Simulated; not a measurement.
**Band-structure calculation, with input and output: CaSe**

CaSe (I4/mmm, 2 atoms in the cell), computed with DFT, PBE, plane waves, PAW, no spin polarisation.

The structure was built on a prototype by a generator. The geometry comes from this level: r2SCAN (a point of a series of strains). It belongs to a series of runs on one base structure; here: epitaxial_xy strain +3.0%. Figures and captions count atoms from 1; the log counts them from 0 in places.

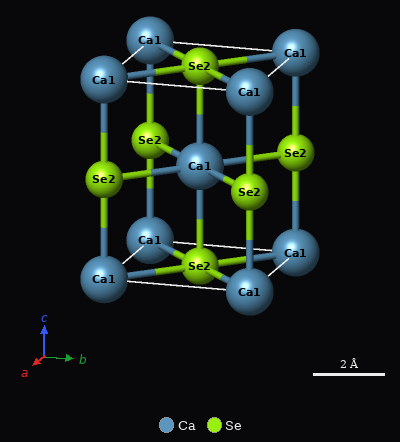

Fig. 1: The structure (ball-and-stick view of the cell 2 times as large as that of the calculation, set on its symmetry axes, seen slightly off an axis; atoms are numbered from 1 in the order of the input).

## Summary

| quantity | value |
| --- | --- |
| outcome | converged |
| space group (tolerance 0.01 Å) | I4/mmm (139) |
| electrons treated | 26 |
| free energy | −7289.9791 eV |
| Fermi energy | 7.497 eV |
| gap on the k-point mesh | 2.15 eV |
| pressure | −1.49 GPa |
| largest force (length of the vector) | under 0.001 eV/Å |
| hardware | 2 threads of an x86-64 CPU, shared host |
| wall time | 5.5 s (CPU time 7.3 s) |
| peak memory | 0.38 GiB |

## The input
```yaml
crystal:
  lattice:
    - [0.0, 3.0565611637, 2.9378032962]
    - [3.0565611637, 0.0, 2.9378032962]
    - [3.0565611637, 3.0565611637, 0.0]
  atoms:
    - { symbol: Ca, position: [0.0, 0.0, 0.0] }
    - { symbol: Se, position: [0.5, 0.5, 0.5] }
kpoints:
  mp_grid: { grid: [8, 8, 8] }
  band_path:
    path:
      - [0.0, 0.0, 0.0]
      - [0.5, 0.0, 0.5]
      - [0.625, 0.25, 0.625]
      - [0.375, 0.375, 0.75]
      - [0.5, 0.5, 0.5]
      - [0.5, 0.25, 0.75]
      - [0.5, 0.5, 0.0]
    npoints: 1
hamiltonian:
  xc: pbe
scf:
  occupations: { method: fermi_dirac, width: 0.02 }
  n_extra_bands: 4
output:
  forces: true
  stress: true
  eigenvalues: true
  write_density: true
  write_potential: true
  elf: true
  volumetric_format: npy
```

Command:
```bash
dft run input.yaml --threads 2 --pin off --max-ram 2211MiB --backend cpu --events-out ev --progress --plain --runs-dir out
```

## Output
```
scf.n_extra_bands = 4 over 13 filled bands (N_el = 26.0): the run solves 17 bands
Engine: dft, x86_64-unknown-linux-gnu
Pseudopotentials: kind: paw
Pseudopotential: Ca, paw, valence charge 10, recommended cutoff 420 eV (normal), Ca.paw
Pseudopotential: Se, paw, valence charge 16, recommended cutoff 420 eV (normal), Se.paw
Functional definition: PBE
  parameter kappa = 0.804
  parameter beta = 0.06672455060314922
  exchange = pbe_x(kappa = kappa, mu = beta*pi^2/3)
  correlation = pbe_c(beta = beta)
Crystal: 2 atoms, lattice volume = 54.893 Å³
Basis set: ecut = 420 eV, 1081 PW (Γ), exchange–correlation on 60×60×60 points (8 copies of the dense FFT grid, shifted against one another)
Bands: 17, of which v1, the nominal top of the filled ones, is band 13 counted from 1 (12 counted from 0)
Symmetry: 16 space group operations
Space group: I4/mmm (ITA 139), of the structure as read, at distance tolerance 3.8e-5 Å
k-points: 59 of 512
Non-local potential: Ca, projectors of the file, l = 0: 3, l = 1: 2, l = 2: 2
Non-local potential: Se, projectors of the file, l = 0: 2, l = 1: 2, l = 2: 3, l = 3: 1
PAW form: soft (Blöchl's): semilocal exchange-correlation on the pseudo side does not see the compensation charge
PAW one-centre angular grid: Ca, 110 points (default); XC on 64 Gauss nodes
PAW one-centre angular grid: Se, 590 points (default); XC on 64 Gauss nodes
Initial density: superposition of atomic densities (neutral atoms: chi_scale 0, normalization atom), corrected by the library's trained network
Initial wavefunctions: pseudopotential atomic-orbital guess
Functional: x = pbe(κ = 0.804, μ = 0.2195149727645171), c = pbe(β = 0.06672455060314922)
SCF iter   1: F=—  HF=-7289.979142 eV  |F-HF|=—  |Δ(HF+E_count)|=         —  Δρ=6.17e-4  dr2=2.56e-4  ethr=1.77e-3  ⟨swp⟩=7.3  Hψ=6013  notcnv=0
preconditioner: auto → none  [insulator: Δε(μ)=2.136 eV  Ē_g=8.653 eV  σ=0.020 eV  W_gap=1.00  n_scr=14 (ndim 8)  ℏωp=14.2 eV  f_vac=0.004  D(μ)=0.00/eV (n_scr^D=0)  ε∞_Penn≈3.7]
SCF iter   2: F=—  HF=-7289.979072 eV  |F-HF|=—  |Δ(HF+E_count)|=   7.04e-5  Δρ=2.52e-4  dr2=5.80e-5  ethr=9.83e-7  ⟨swp⟩=2.0  Hψ=2300  notcnv=0
SCF iter   3: F=—  HF=-7289.979115 eV  |F-HF|=—  |Δ(HF+E_count)|=   4.28e-5  Δρ=2.39e-4  dr2=5.42e-5  ethr=2.23e-7  ⟨swp⟩=2.0  Hψ=1949  notcnv=0
SCF iter   4: F=—  HF=-7289.979092 eV  |F-HF|=—  |Δ(HF+E_count)|=   2.25e-5  Δρ=4.70e-5  dr2=8.63e-7  ethr=2.09e-7  ⟨swp⟩=3.0  Hψ=1770  notcnv=0
iter 5 did not close the SCF: its close was put off for the readings that it lacked (scf_convergence_deferred on its scf_iter line)
SCF iter   5: F=-7289.979094 eV  HF=-7289.979094 eV  |F-HF|=1.14e-8  |Δ(HF+E_count)|=   1.51e-6  Δρ=3.89e-6  dr2=6.67e-9  ethr=3.32e-9  ⟨swp⟩=2.0  Hψ=1416  notcnv=0
SCF iter   6: F=-7289.979094 eV  HF=-7289.979094 eV  |F-HF|=2.96e-9  |Δ(HF+E_count)|=   2.13e-9  Δρ=1.91e-6  dr2=3.91e-9  ethr=2.56e-11  ⟨swp⟩=4.9  Hψ=5468  notcnv=0
SCF 1 converged in 6 iterations: F = -7289.979094 eV  dr2 = 3.91e-9
  greatest PAW one-centre occupation: 1.000 electrons in one spin orbital (limit 2), on the Se atom at site 1 (counted from 0), in its partial waves of l = 2
```

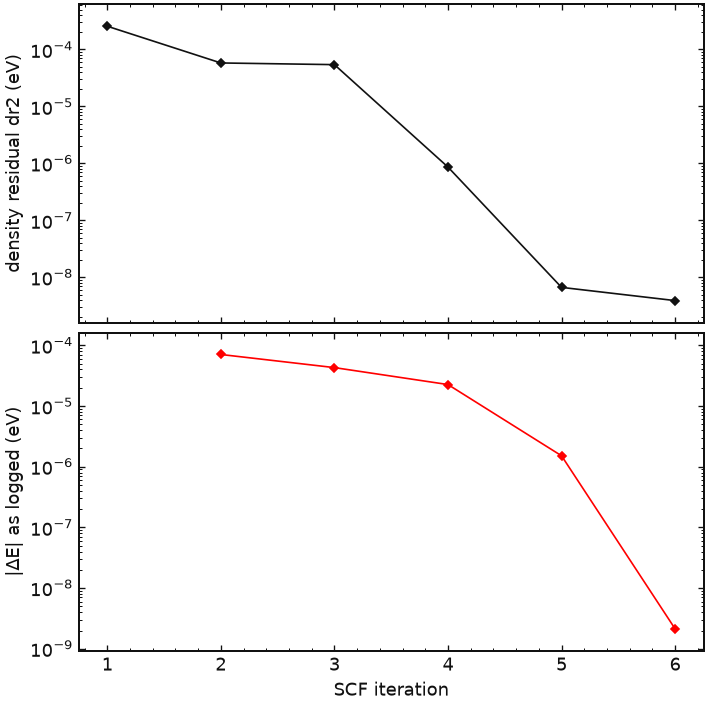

Fig. 2: Convergence of the self-consistent field: density residual dr2 and size of the energy change against the SCF iteration. The residual falls at every step.

```
NSCF: frozen V_eff on 7 k-points
SCF converged after 6 iterations
Free energy (F): -7289.979094 eV
Harris-Foulkes:  -7289.979094 eV  (|F-HF|=2.96e-9)
Internal energy: -7289.979094 eV  (E = F + TS)
E sigma→0 (E₀):  -7289.979094 eV
Fermi energy:    7.496511 eV
--- Per-component energies (eV) ---
  E_band       = -527.982858
  E_kinetic    = 397.108500
  E_local      = -3282.054377  (includes V_loc(G=0)·N_el)
  E_nonlocal   = -533.192756
  E_hartree    = 1502.847404
  E_xc         = -242.624025
  E_vxc        = -270.921222  (∫ρ·V_xc dr)
  E_paw        = -2769.128265  (= ΣΔE_a)
  E_vpaw       = 155.383301  (= ΣTr[D̂ρ^β])
  E_aug_tail   = -0.000593  (compensation charges beyond the density's cutoff)
  E_ewald      = -2362.934981
  E_smearing   = -0.000000  (= −TS)
  E_closure    = 0.000000  (closes the sum)
  Σ components = -7289.979094   (vs F -7289.979094, Δ=0.00e0)
--- Forces (eV/Å), atoms counted from 1 ---
  atom   1  Ca     0.00000000     0.00000000     0.00000000
  atom   2  Se     0.00000000     0.00000000     0.00000000
  max |Σ_I F_I| component: 4.73e-30 eV/Å
--- Stress (GPa, compression-positive) ---
       -2.485785       0.000000       0.000000
        0.000000      -2.485785       0.000000
        0.000000       0.000000       0.511367
  P = ⅓ Tr σ = -1.4867 GPa (-14.867 kbar)
--- Band table (eV; the first three rows and the last of 59) ---
  k-point 0: bands = ["-39.3942", "-39.3900", "-39.3876", "-39.3843", "-39.3843", "-33.5242", "-14.5109", "-14.5109", "-14.4981", "-5.1893", "6.4152", "6.4163", "6.4163", "9.4095", "10.0614", "10.0614", "10.3011"]
  k-point 1: bands = ["-39.3941", "-39.3900", "-39.3876", "-39.3843", "-39.3843", "-33.5235", "-14.5209", "-14.5122", "-14.5014", "-5.1097", "5.6921", "6.2023", "6.2059", "9.8783", "10.2700", "10.3610", "10.5324"]
  k-point 2: bands = ["-39.3941", "-39.3900", "-39.3876", "-39.3843", "-39.3843", "-33.5218", "-14.5502", "-14.5153", "-14.5039", "-4.9084", "4.5376", "5.7861", "5.7939", "10.0810", "10.7699", "10.8497", "11.6891"]
  k-point 58: bands = ["-39.3941", "-39.3901", "-39.3878", "-39.3841", "-39.3841", "-33.5169", "-14.5630", "-14.5397", "-14.5397", "-4.6537", "4.1231", "5.4534", "5.4534", "8.5645", "11.1985", "11.4051", "12.2384"]
```

## File bands.tsv
```
# k_distance	band_0	band_1	band_2	band_3	band_4	band_5	band_6	band_7	band_8	band_9	band_10	band_11	band_12	band_13	band_14	band_15	band_16
# fermi_ev = 7.496511
# lock_threshold_ev = 1e-6
# [0, 0, 0] at k_distance = 0.000000
# [0.5, 0, 0.5] at k_distance = 1.027819
# [0.625, 0.25, 0.625] at k_distance = 1.398626
# [0.375, 0.375, 0.75] at k_distance = 2.032346
# [0.5, 0.5, 0.5] at k_distance = 2.678827
# [0.5, 0.25, 0.75] at k_distance = 3.420440
# [0.5, 0.5, 0] at k_distance = 4.990174
# levels_relative_to = fermi_ev
# free_energy_ev = -7289.979094
# largest_residual_norms_ev = 5.735e-4 4.333e-4 6.087e-4 4.755e-4 6.146e-4 4.489e-4 1.021e-3 1.152e-3 1.053e-3 6.476e-4 1.284e-3 1.136e-3 1.577e-3 1.571e-3 9.655e-4 1.055e-3 1.155e-3
0.000000	-46.890664	-46.886527	-46.884145	-46.880815	-46.880815	-41.020740	-22.007430	-22.007430	-21.994572	-12.685809	-1.081345	-1.080198	-1.080198	1.913033	2.564931	2.564931	2.804569
1.027819	-46.890730	-46.886416	-46.884169	-46.880849	-46.880651	-41.014421	-22.069507	-22.027717	-22.021910	-12.188570	-3.480573	-1.959589	-1.863342	1.092102	3.639777	3.938662	4.681417
1.398626	-46.890704	-46.886437	-46.884171	-46.880799	-46.880680	-41.014499	-22.058713	-22.046885	-22.017549	-12.117148	-3.219963	-2.987653	-2.082453	2.254133	4.363084	4.395961	4.592943
2.032346	-46.890610	-46.886530	-46.884286	-46.880687	-46.880677	-41.013883	-22.051562	-22.048699	-22.029295	-12.112077	-3.124088	-2.974020	-2.147208	2.180757	4.395926	4.430173	4.459360
2.678827	-46.890652	-46.886481	-46.884161	-46.880751	-46.880733	-41.015921	-22.088857	-22.016214	-22.002441	-12.092963	-4.142052	-2.163692	-2.156114	3.333759	4.206378	4.275653	4.318100
3.420440	-46.890646	-46.886492	-46.884250	-46.880753	-46.880653	-41.013974	-22.052826	-22.040689	-22.035465	-12.109841	-2.969733	-2.872334	-2.569041	3.181432	3.181724	4.051557	4.489727
4.990174	-46.890583	-46.886568	-46.884336	-46.880654	-46.880654	-41.013445	-22.059536	-22.036242	-22.036242	-12.150246	-3.373390	-2.043153	-2.043153	1.067986	3.701944	3.908606	4.741866
```

## File rho_z.tsv
```
# z_ang	rho[e/angstrom^3]
# format = dft-planar-average/11
# lattice	0.000000000	3.056561164	2.937803296
# lattice	3.056561164	0.000000000	2.937803296
# lattice	3.056561164	3.056561164	0.000000000
# sites	2
# site	20	0.000000000	0.000000000	0.000000000
# site	34	3.056561164	3.056561164	2.937803296
0.000000	5.457268e-1
0.144088	5.292832e-1
0.288175	4.820088e-1
0.432263	4.120267e-1
0.576351	3.337698e-1
0.720438	2.639932e-1
0.864526	2.160589e-1
1.008614	1.943555e-1
1.152701	1.968613e-1
1.296789	2.244545e-1
1.440877	2.871112e-1
1.584964	4.065780e-1
1.729052	6.087995e-1
1.873140	8.872431e-1
2.017227	1.154877e0
2.161315	1.268831e0
2.305403	1.154877e0
2.449490	8.872431e-1
2.593578	6.087995e-1
2.737666	4.065780e-1
2.881754	2.871112e-1
3.025841	2.244545e-1
3.169929	1.968613e-1
3.314017	1.943555e-1
3.458104	2.160589e-1
3.602192	2.639932e-1
3.746280	3.337698e-1
3.890367	4.120267e-1
4.034455	4.820088e-1
4.178543	5.292832e-1
```

## File v_z.tsv
```
# z_ang	v_es[eV]	v_tot[eV]
# format = dft-planar-average/11
# xc	pbe
# density_cutoff_ev	1680
# datasets	Ca=:simpson_from_first_knot:soft	Se=:simpson_from_first_knot:soft
# lattice	0.000000000	3.056561164	2.937803296
# lattice	3.056561164	0.000000000	2.937803296
# lattice	3.056561164	3.056561164	0.000000000
# sites	2
# site	20	0.000000000	0.000000000	0.000000000
# site	34	3.056561164	3.056561164	2.937803296
0.000000	6.947059e-1	-8.377228e0
0.144088	9.065097e-1	-8.136529e0
0.288175	1.513705e0	-7.450415e0
0.432263	2.430460e0	-6.419579e0
0.576351	3.520868e0	-5.196193e0
0.720438	4.610156e0	-3.971518e0
0.864526	5.501552e0	-2.967167e0
1.008614	5.981504e0	-2.440524e0
1.152701	6.014581e0	-2.456014e0
1.296789	5.824452e0	-2.781325e0
1.440877	5.670076e0	-3.138544e0
1.584964	5.641503e0	-3.420739e0
1.729052	5.686511e0	-3.658606e0
1.873140	5.746749e0	-3.863878e0
2.017227	5.791290e0	-3.998186e0
2.161315	5.807950e0	-4.040545e0
2.305403	5.791290e0	-3.998186e0
2.449490	5.746749e0	-3.863878e0
2.593578	5.686511e0	-3.658606e0
2.737666	5.641503e0	-3.420739e0
2.881754	5.670076e0	-3.138544e0
3.025841	5.824452e0	-2.781325e0
3.169929	6.014581e0	-2.456014e0
3.314017	5.981504e0	-2.440524e0
3.458104	5.501552e0	-2.967167e0
3.602192	4.610156e0	-3.971518e0
3.746280	3.520868e0	-5.196193e0
3.890367	2.430460e0	-6.419579e0
4.034455	1.513705e0	-7.450415e0
4.178543	9.065097e-1	-8.136529e0
```

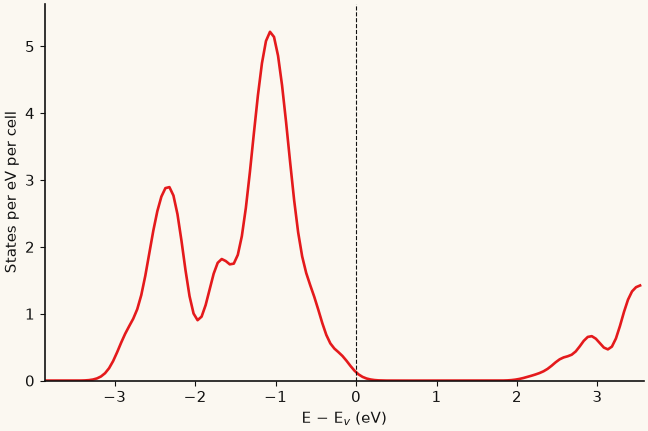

Fig. 3: Density of states (the curve is built from the levels of the k mesh with Gaussians 0.3 eV wide, which also blur the band edges), with energies from the valence-band top. There is a gap of 2.15 eV on the k-point mesh. Small ripples come from the finite k-point mesh.

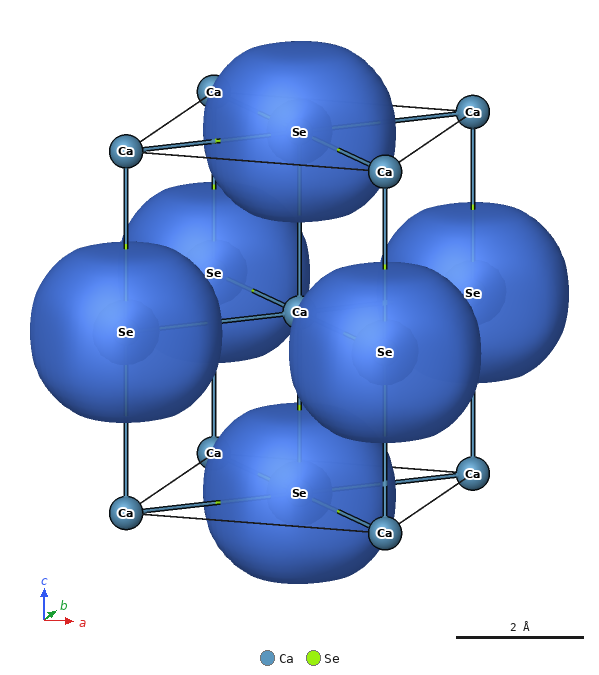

Fig. 4: Isosurface of the ELF at 0.6 (blue), seen slightly off an axis. Only the valence region is drawn (cores and ρ < 0.01 e/Å³ removed). Sticks mark near contacts. The outline is the cell set on symmetry axes. Values along some short contacts: Ca–Se (3.06 Å): the ELF peaks at about 0.80 in the valence shell of Se, 0.9 Å from its nucleus, and drops to about 0.10 between the two atoms (a largely ionic contact). The fields are those of the smooth PAW valence density.

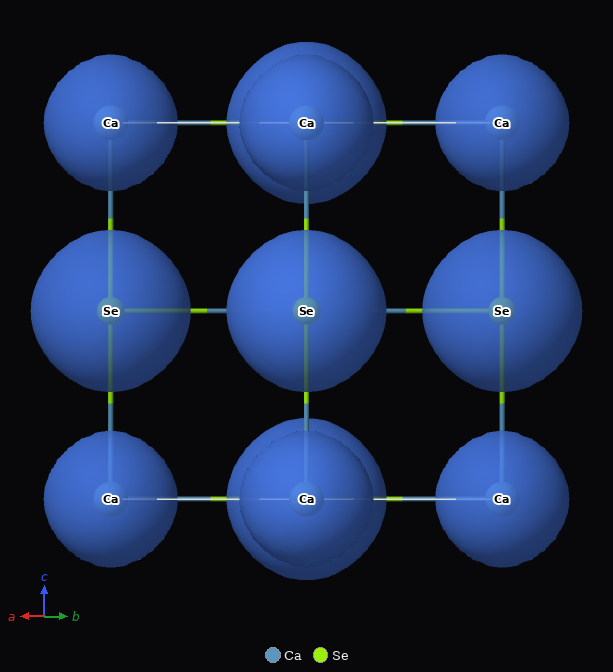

Fig. 5: Isosurface of the valence electron density at 0.3 e/Å³ (blue), seen along [110]. Sticks mark near contacts. The outline is the cell set on symmetry axes. At this value the density breaks into separate islands; it holds about 85 % of the electrons treated as valence (semicore included). It is pinched off along the Ca–Se (2.94 Å) and Ca–Se (3.06 Å) contacts. On the grid the lowest density along these lines, outside the cores, is 0.17 e/Å³ (Ca–Se, 2.94 Å) and 0.13 e/Å³ (Ca–Se, 3.06 Å).
